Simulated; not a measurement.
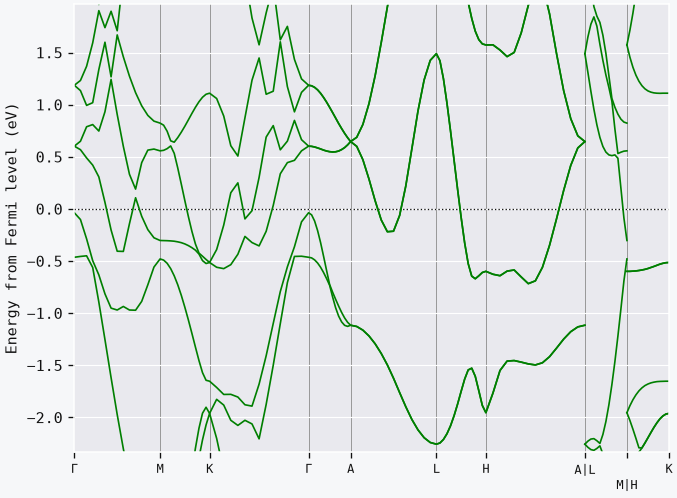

Band structure of Ta, space group P6_3/mmc (No. 194), 2 atoms in the cell, hcp type. Method: DFT PBE, scalar-relativistic, plane waves, PAW, no spin polarisation, 16×16×10 k mesh, 420 eV cutoff. Energies are counted from the Fermi level.

A metal: 2 bands cross the Fermi level along this path. At A the nearest levels lie 1.12 eV below and 0.65 eV above the Fermi level.

Spin-orbit coupling is left out, which matters for Ta.

Cost: the PBE single point behind this (2 atoms in its input) needed 15 s (wall time) on 2 threads (processor not recorded). The program was a development build.
